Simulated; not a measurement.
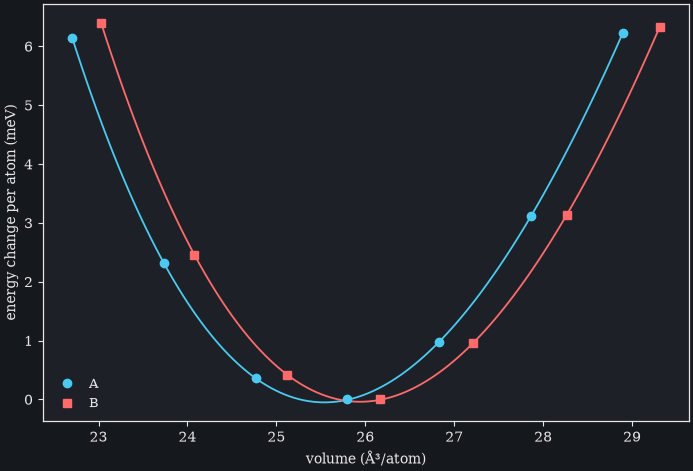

The figure compares two calculations of the energy against volume, each curve from its own zero. The first is for Li, space group Fd-3m (No. 227).

The cell holds 2 atoms.

How it was computed, with an electronic-structure code: plane-wave DFT, scalar-relativistic PAW made under PBE with cores redone for the functional, no dispersion; the given relaxed cell is scaled uniformly, energy at zero smearing counts from the unscaled cell, pressure at the given Fermi-Dirac smearing is positive in compression. Level: PBE, no spin polarisation.

wave cutoff 420 eV; smearing width 0.1 eV; k mesh 10×10×10.

In the second, the level changes from PBE to r2SCAN, each curve being scaled from that level's own relaxed cell. The second calculation uses wave cutoff 500 eV.

Question: Which of A and B is the second calculation, and what did the change do?

Answer: B. The equilibrium volume rises from 25.54 to 25.94 Å³/atom (+1.6 %) and the bulk modulus hardly changes (5.40 and 5.46 GPa).

V0 and the bulk modulus come from third-order Birch–Murnaghan fits.

Wall time of the runs with 2 atoms in the input: PBE equation of state (7 runs), 1.2 to 2.2 s each; r2SCAN equation of state (7 runs), 3.1 to 6.2 s each. They ran on one thread of Intel Xeon Platinum 8259CL (Skylake/Cascade Lake). This isn't a like-for-like benchmark. The hosts were shared, so the times are rough. The program was a development build.
